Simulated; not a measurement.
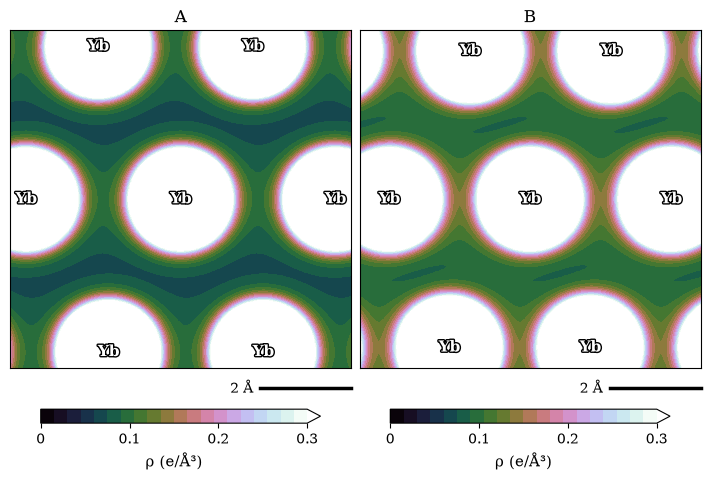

Yb. The valence charge density (pseudo) of two cells that differ in size and shape, on the (100) plane of each (indices in the axes of the calculation cell), at one length scale and on one colour scale; one has 31.3 and the other 37.2 Å³ an atom.

Method: DFT PBE, scalar-relativistic, plane waves, PAW.

In a PAW calculation such maps are meaningful between the atoms, not at the nuclei.

Which is the denser cell? Describe the effect of the change.

Answer. Panel B is the smaller cell, by 16 % in volume. From the larger cell to the smaller, the shortest Yb–Yb contact goes from 3.39 to 3.09 Å, and the density at its midpoint from 0.1 to 0.14 e/Å³; the pressure goes from −0.2 to 3.5 GPa.

Run times: of two timed runs behind this (PBE single point), the shorter took 16 s of wall time and the longer 17 s, on 2 threads of Arm Neoverse V1. The hosts were shared, and the program was a development build.
